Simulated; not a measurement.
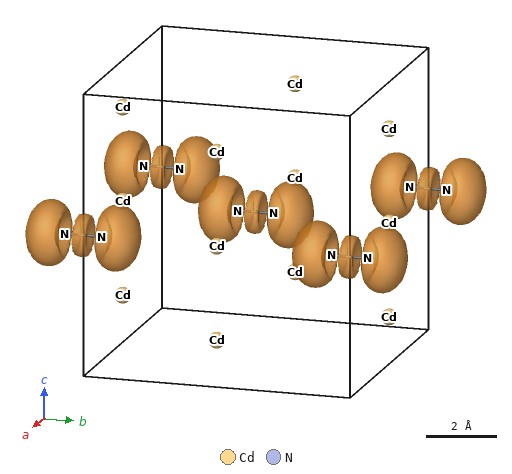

Cd3N2. Isosurface of the ELF at 0.75 (orange), seen slightly off an axis. Core shells and regions of very low density are left out. Sticks mark near contacts.

Space group Cmmm; a generated structure, not necessarily the stable one.

Level of theory: DFT PBE, scalar-relativistic, plane waves, PAW.

In a PAW calculation such maps are meaningful between the atoms, not at the nuclei.

```
Cd N
1.0
     7.76982    0.00000    0.00000
     0.00000    8.06633    0.00000
     0.00000    0.00000    8.46672
Cd N
6 4
Direct
  0.00000 0.50000 0.16660
  0.50000 0.00000 0.16660
  0.00000 0.50000 0.83340
  0.50000 0.00000 0.83340
  0.00000 0.50000 0.50000
  0.50000 0.00000 0.50000
  0.00000 0.93150 0.50000
  0.50000 0.43150 0.50000
  0.00000 0.06850 0.50000
  0.50000 0.56850 0.50000
```

> Where are the electrons localised?

At this value the surface marks out two regions between bonded N–N atoms and four lobes on N, pointing away from the bonds (lone pairs), counted in one cell of 10 atoms. Any copies at cell faces, edges or corners count once. Along the contacts the grid gives the following. N–N (1.11 Å): the ELF peaks at about 0.85 between the atoms. Cd–Cd (2.82 Å): the ELF is about 0.35 at the midpoint.

> Does the calculation give a band gap?

It has no gap at the Fermi level at this level of theory.

The PBE cell relaxation behind this (5 atoms in its input) took 40 s of wall time on one thread of Intel Xeon Platinum 8375C (Ice Lake), with a peak memory of 0.69 GiB. The command was `dft run input.yaml --threads 1 --pin off --max-ram 2560MiB --backend cpu --events-out ev --progress --plain --runs-dir out`. The host was shared, and the program was a development build.
